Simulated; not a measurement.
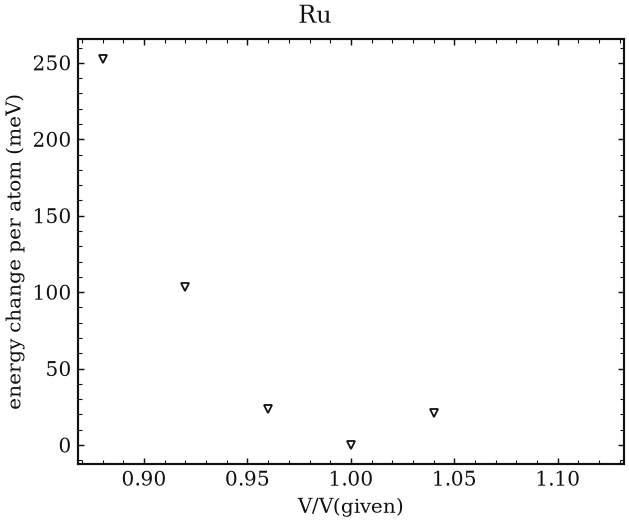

Plotted: energy change per atom against V/V(given) for Ru, space group P6/mmm (No. 191).

Starting cell:
```
CELL_PARAMETERS angstrom
4.23922 0.00000 0.00000
-2.11961 3.67127 0.00000
0.00000 0.00000 2.66387
ATOMIC_POSITIONS crystal
Ru 0.00000 0.00000 0.00000
Ru 0.33333 0.66667 0.50000
Ru 0.66667 0.33333 0.50000
```

Computed with an electronic-structure code: plane-wave DFT, scalar-relativistic PAW made under PBE with cores redone for the functional, no dispersion; the given relaxed cell is scaled uniformly, energy at zero smearing counts from the unscaled cell, pressure at the given Fermi-Dirac smearing is positive in compression. Level: r2SCAN, spin-polarised. The state reached is without moments.

- wave cutoff: 500 eV
- smearing width: 0.05 eV
- k mesh: 10×10×13

V(given) is 13.82 Å³/atom.

The points at V/V(given) 1.08 and 1.12 are left out of the plot. What values does the calculation give there?

```json
{"V/V(given)": "1.08", "energy change per atom (meV)": "76"}
{"V/V(given)": "1.12", "energy change per atom (meV)": "160"}
```

Keep in mind: search for a lower magnetic state is off.

Cost: 7 timed runs behind this (r2SCAN equation of state; inputs of 3 atoms) took 39 to 74 s of wall time each (median 53 s), on 2 threads of Arm Neoverse V2. Launch command: `dft run input.yaml --threads 2 --pin off --max-ram 6144MiB --backend cpu --events-out ev --progress --plain --runs-dir out`. The hosts were shared, so the times are rough. The program was a development build.
